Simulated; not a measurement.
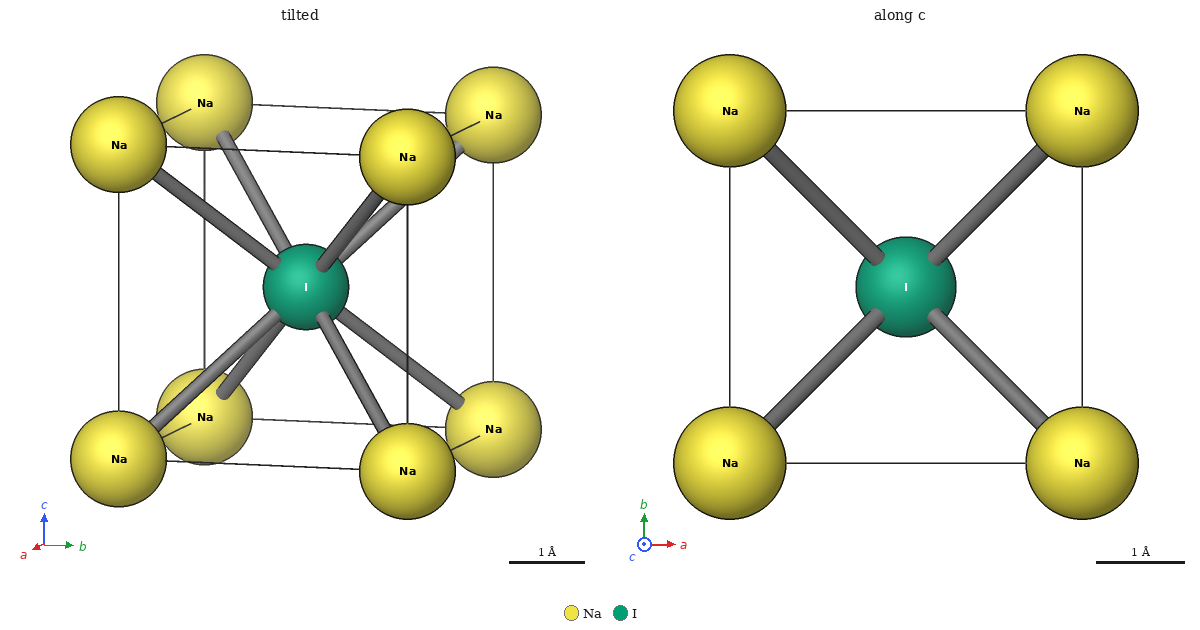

Ball-and-stick drawing of the structure, looking slightly off an axis and along the c axis. Thin lines show the conventional unit cell, with boundary atoms drawn in all their periodic places.

NaI, space group P4/mmm (No. 123), a = 4.041 Å, b = 4.041 Å, c = 4.260 Å, α = 90.00°, β = 90.00°, γ = 90.00°. Origin of the cell: a structure type filled with these elements by a generator (whether the compound takes this form wasn't checked). The cell was then strained or its atoms displaced on purpose. It went into a calculation with the program.

This one geometry was computed with an electronic-structure code (DFT, plane waves, PAW) at three levels of theory: HSE06, r2SCAN and PBE. It was relaxed with r2SCAN and then strained.

### How does the band gap change with the level of theory?

PBE: a gap of 2.07 eV, indirect; r2SCAN: a gap of 2.80 eV, indirect; HSE06: a gap of 3.00 eV, indirect.

### Collect the results in a table.

| level | cutoff (eV) | k-mesh of the run's cell | gap (eV) | pressure (GPa) |
| --- | --- | --- | --- | --- |
| HSE06 | 420 | 4×4×4 | 3.00 | -0.6 |
| r2SCAN | 500 | 6×6×6 | 2.80 | -0.8 |
| PBE | 420 | 6×6×6 | 2.07 | -0.5 |

Gaps are taken on the k-mesh, the band path or extra points of each run.

Wall time of the runs with 2 atoms in the input: PBE single point, 1.5 s; r2SCAN single point, 2.5 s; HSE06 single point, 22 s. They ran on 4 threads (processor not recorded). Launch command: `dft run input.yaml --threads 4 --pin off --max-ram 3686MiB --backend cpu --events-out ev --progress --plain --runs-dir out`. The times give a sense of scale, and aren't a controlled comparison. The program was a development build.
